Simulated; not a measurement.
# Mn$_{3}$B$_{4}$: what the fields show

Input

```
crystal:
  lattice:
    - [-2.4668153513, 2.4668153513, 2.4668153513]
    - [2.4668153513, -2.4668153513, 2.4668153513]
    - [2.4668153513, 2.4668153513, -2.4668153513]
  atoms:
    - { symbol: Mn, position: [0.0, 0.5, 0.5], spin: 1.23 }
    - { symbol: Mn, position: [0.5, 0.0, 0.5], spin: 1.23 }
    - { symbol: Mn, position: [0.5, 0.5, 0.0], spin: 1.23 }
    - { symbol: B, position: [0.5, 0.5, 0.5] }
    - { symbol: B, position: [0.0, 0.0, 0.5] }
    - { symbol: B, position: [0.0, 0.5, 0.0] }
    - { symbol: B, position: [0.5, 0.0, 0.0] }
basis:
  ecutwfc: 420
kpoints:
  mp_grid: { grid: [12, 12, 12] }
hamiltonian:
  xc: pbe
scf:
  occupations: { method: gaussian, width: 0.1 }
output:
  forces: true
  stress: true
  eigenvalues: true
  populations: true
  write_density: true
  write_potential: true
  elf: true
  volumetric_format: npy
magnetization:
  spin_polarized: true
relax:
  adjacent_minimum: "off"
  f_tol: 0.01
  max_steps: 80
  cell: { stress_tol: 0.05 }
```

Command:

```sh
dft run input.yaml --threads 1 --pin off --max-ram 2560MiB --backend cpu --events-out ev --progress --plain --runs-dir out
```

Below, planes, directions and counts refer to the conventional cell (a = 4.94 Å, b = 4.94 Å, c = 4.94 Å, α = 90.00°, β = 90.00°, γ = 90.00°).

Space group Im-3m; a structure generated by program, which may or may not match a known phase; spin-polarised.

Method: DFT PBE, scalar-relativistic, plane waves, PAW.

The density is the valence pseudo-density of a PAW calculation; it isn't the true density close to the nuclei.

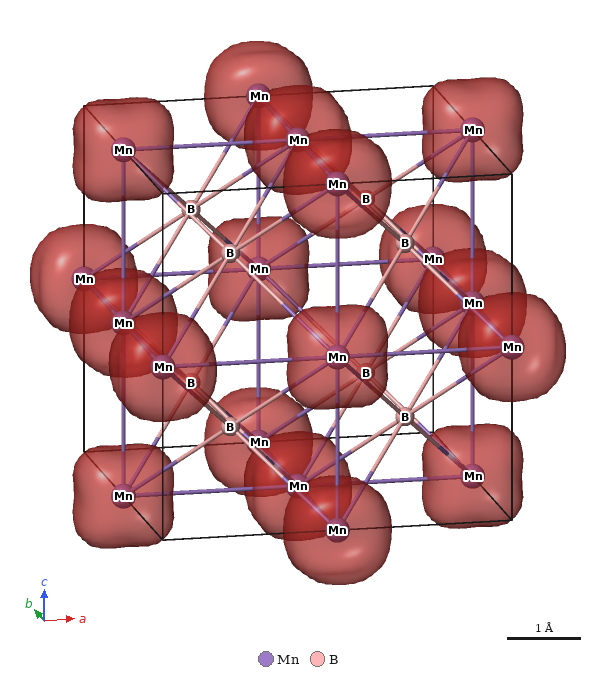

Figure 1. Isosurfaces of the magnetisation density (up minus down) at +0.15 (red) and −0.15 e/Å³ (blue), seen slightly off an axis. Sticks mark near contacts.

Which atoms carry the moments, and with what signs?

Answer. The largest spin moments sit on Mn: +1.2 μB (×6) in one cell of 14 atoms: parallel moments (a ferromagnetic arrangement) in this solution. The cell of the calculation (7 atoms) carries 3.7 μB of net spin moment. Only one sign reaches the isovalue.

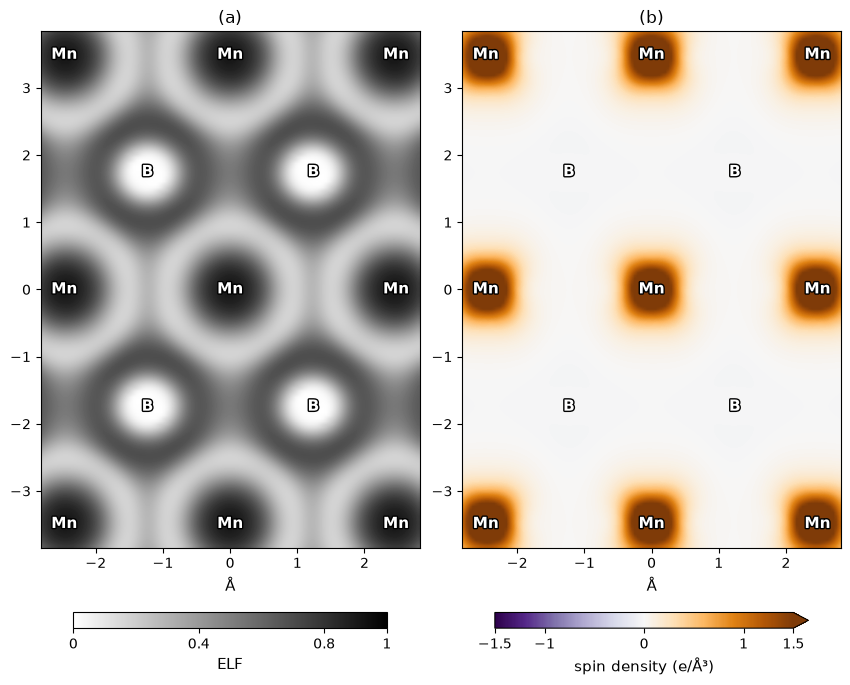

Figure 2. (a) electron localisation function; (b) spin density (up minus down) on the (101̄) plane of the conventional cell.

What does the map show?

Answer. The section cuts through Mn and B sites. Mn–B (2.14 Å): the ELF peaks at about 0.70 in the valence shell of B, 0.7 Å from its nucleus, and is about 0.30 at the midpoint. Mn–Mn (2.47 Å): the ELF is about 0.30 at the midpoint; no localised pair shows between them. The features right at Mn lie inside the PAW spheres, where the map follows smoothed inner orbitals and isn't to be read closely.

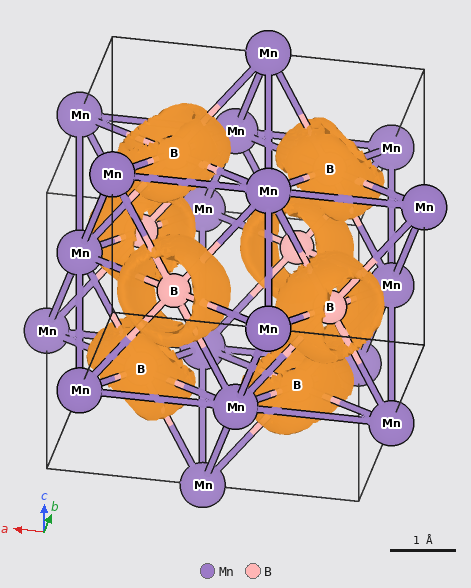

Figure 3. Isosurface of the electron localisation function at 0.65 (orange), seen at an oblique angle. Only the valence region is drawn (cores and ρ < 0.01 e/Å³ removed). Sticks mark near contacts.

Where are the electrons localised?

Answer. The ELF exceeds this value in eight regions wrapped around B (the valence shell of each), counted in one cell of 14 atoms. Any copies at cell faces, edges or corners count once.

Does the calculation make it a metal, or give it a gap?

Answer. It is metallic or semimetallic at this level of theory: no gap opens.

A run of the PBE cell relaxation behind this (7 atoms in its input) took 2.7 min of wall time on one thread of Arm Neoverse N1, with a peak memory of 0.53 GiB. The host was shared, so the time is rough. The program was a development build.
